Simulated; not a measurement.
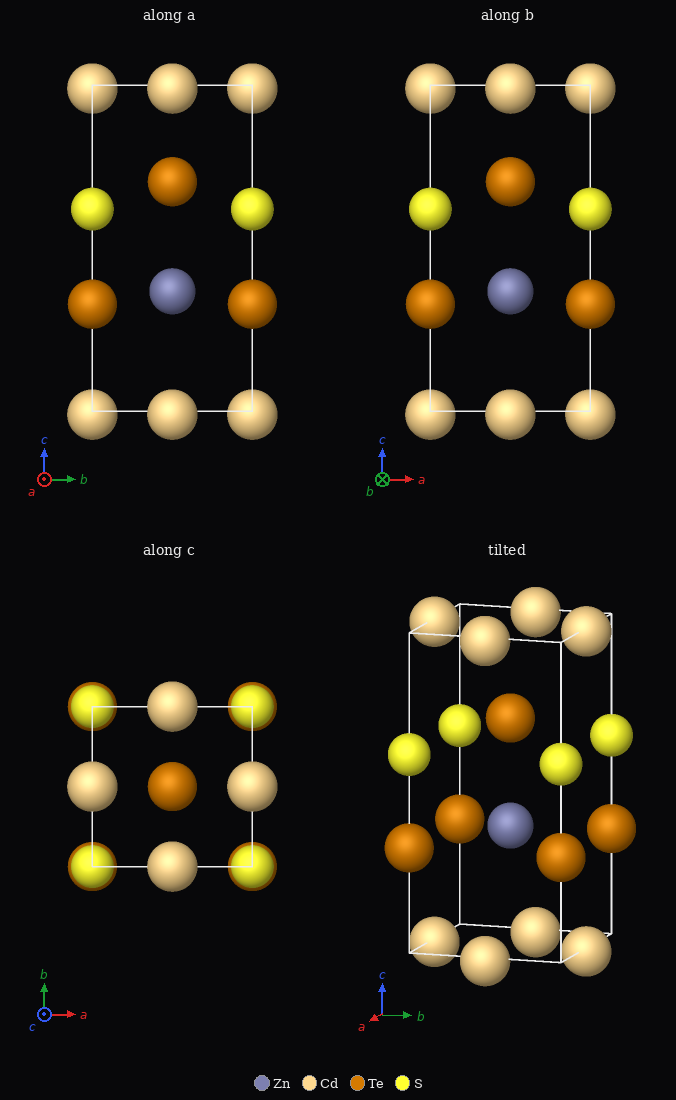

This spheres-only model is shown along the a axis, along the b axis, along the c axis and slightly off an axis. The wireframe shows the conventional unit cell.

Lattice parameters: a = 4.214 Å, b = 4.214 Å, c = 8.590 Å, α = 90.00°, β = 90.00°, γ = 90.00°. Put a along x and b in the xy plane.

> Reconstruct the structure as a POSCAR file, with free fractional coordinates to two decimals.

```
Zn Cd Te S
1.0
     4.214    0.000    0.000
     0.000    4.214    0.000
     0.000    0.000    8.590
Zn Cd Te S
1 2 2 1
Direct
  0.50 0.50 0.37
  0.00 0.50 0.99
  0.50 0.00 0.99
  0.50 0.50 0.70
  0.00 0.00 0.33
  0.00 0.00 0.62
```

The model was built from a structure type filled with these elements by a generator (whether the compound takes this form wasn't checked). Earlier steps of the study, as a rule a relaxation of our own, may have changed the cell and positions, so they can lie some per cent off the listed ones. It was set up as input for a calculation with the program.

Cost: the PBE cell relaxation behind this (6 atoms in its input) was stopped at its time limit after 27 min of wall time on one thread of Intel Xeon at 2.5 GHz (Skylake/Cascade Lake), with a peak memory of 0.77 GiB. The host was shared with other jobs. The program was a development build.
